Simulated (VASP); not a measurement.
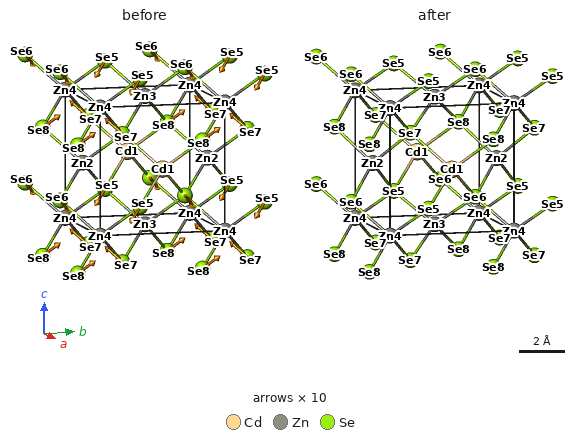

The structure of crystalline Zn3CdSe4 (a generated structure, set up in P-43m) before (left) and after (right) a relaxation, at one scale. The orange arrows give the displacements (the part carried along by the change of the cell is left out), 10 times their true length.

A ball-and-stick model of the cell of the calculation, seen slightly off an axis.

The run lets cell and atoms move.

Computed with Kohn-Sham DFT of a periodic cell, PBEsol, VASP PAW PBE potentials, recommended in VASP.

The input:
```
PREC     = Accurate       # precision mode
ENCUT    = 600            # plane-wave cutoff, eV
EDIFF    = 1E-6           # SCF threshold, eV
ISMEAR   = 0              # smearing method
SIGMA    = 0.03           # smearing width, eV
LREAL    = False          # projectors in reciprocal space
LASPH    = True           # aspherical terms in the spheres
NELM     = 80             # most SCF steps
ALGO     = Normal         # electronic algorithm
ISIF     = 3              # what is computed and relaxed
LWAVE    = False          # write WAVECAR
LCHARG   = False          # write CHGCAR
GGA      = PS             # functional
IBRION   = 2              # ionic algorithm
NSW      = 90             # ionic steps
EDIFFG   = -0.01          # ionic threshold
KPAR     = 2
```

Command:
```bash
cat potpaw_PBE.64/Cd/POTCAR potpaw_PBE.64/Zn/POTCAR potpaw_PBE.64/Se/POTCAR > POTCAR
mpirun -np 2 vasp_std > vasp.out
```

Describe what moved and what it gained.

Answer. The energy falls by 0.296 eV per cell of the calculation in 5 geometry steps. The largest force component goes from 0.76 to 0.00023 eV/Å. Pressure: −0.27 GPa at the start and −0.01 GPa at the end. The largest moves relative to the cell, 0.11 Å, are those of Se5, Se6, Se7 and Se8. Se8 goes along [1 1 1]. Zn and Cd stay in place. The volume changes by −1.7 %, with a = b = c 5.786 → 5.753 Å (−0.6 %). Near-neighbour distances that change, for instance: Cd1–Se5 2.505 → 2.605 Å, Zn2–Se5 2.505 → 2.456 Å. Among the angles between lasting bonds that change: Se5–Zn3–Se7 109.5° → 104.5°, Se5–Zn3–Se6 109.5° → 112.0°, Cd1–Se5–Zn2 109.5° → 107.0°. The space group stays P-43m (No. 215).

The PBEsol cell relaxation behind this (8 atoms in its input) took 10 min (wall time) on 2 MPI ranks of Intel Xeon Platinum 8375C (Ice Lake). The host was shared, so the time is rough.
